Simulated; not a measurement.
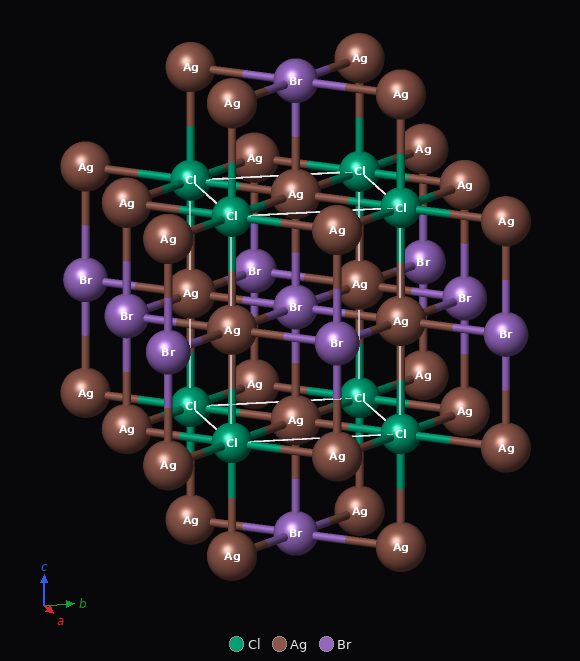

An orthographic ball-and-stick view of the structure, slightly off an axis. Lines trace the edges of the conventional unit cell. The first bonded neighbours in the surrounding cells are also shown.

Ag2BrCl, space group P4/mmm (No. 123), a = 4.128 Å, b = 4.128 Å, c = 5.501 Å, α = 90.00°, β = 90.00°, γ = 90.00°. Origin of the cell: a structure type filled with these elements by a generator (whether the compound takes this form wasn't checked). The cell was then strained or its atoms displaced on purpose. A calculation with the program used it as input.

This one geometry was computed with an electronic-structure code (DFT, plane waves, PAW) at three levels of theory: PBE, HSE06 and r2SCAN. It was relaxed with r2SCAN and then strained.

### How does the band gap change with the level of theory?

PBE: a gap of 0.64 eV, indirect; r2SCAN: a gap of 1.21 eV, indirect; HSE06: a gap of 2.03 eV, indirect.

### Collect the results in a table.

| level | cutoff (eV) | k-mesh of the run's cell | gap (eV) | pressure (GPa) |
| --- | --- | --- | --- | --- |
| PBE | 420 | 6×6×4 | 0.64 | 0.5 |
| HSE06 | 420 | 4×4×4 | 2.03 | 0.3 |
| r2SCAN | 500 | 6×6×4 | 1.21 | -0.9 |

Gaps are taken on the k-mesh, the band path or extra points of each run.

Wall time of the runs with 4 atoms in the input: PBE single point, 1.6 s; r2SCAN single point, 4 s; HSE06 single point, 42 s. They ran on 4 threads of Arm Neoverse V2. The times give a sense of scale, and aren't a controlled comparison. The hosts were shared with other jobs. The program was a development build.
